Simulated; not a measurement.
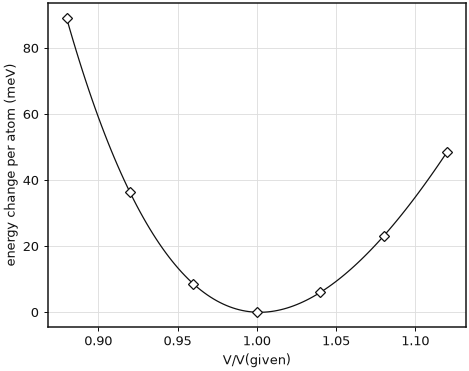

The figure shows the energy change per atom against V/V(given) for Ag, space group P6_3/mmc (No. 194).

Structure:
```xyz
4
Lattice="2.9549 0.0000 0.0000 -1.4775 2.5590 0.0000 0.0000 0.0000 9.7523" Properties=species:S:1:pos:R:3 pbc="T T T"
Ag    0.0000    1.7060    2.4381
Ag    1.4775    0.8530    7.3142
Ag    2.9549    0.0000    0.0000
Ag    2.9549    0.0000    4.8761
```

Calculation: plane-wave DFT, scalar-relativistic PAW made under PBE with cores redone for the functional, no dispersion; the given relaxed cell is scaled uniformly, energy at zero smearing counts from the unscaled cell, pressure at the given Fermi-Dirac smearing is positive in compression. Level: revPBE, no spin polarisation.

wave cutoff 420 eV; smearing width 0.1 eV; k mesh 14×14×4.

V(given) is 18.44 Å³/atom.

From this curve and the settings, what does the calculation give for the pressure at the same points?

The pressure falls from 14.75 GPa at V/V(given) 0.88 to −6.27 GPa at 1.12, and changes sign near 1.00.

```csv
V/V(given),pressure (GPa)
0.88,14.75
0.92,8.52
0.96,3.77
1.00,0.14
1.04,-2.61
1.08,-4.70
1.12,-6.27
```

Cost: 7 timed runs behind this (revPBE equation of state; inputs of 4 atoms) took 2.3 to 3.6 s of wall time each (median 3.2 s), on 2 threads (processor not recorded). The program was a development build.
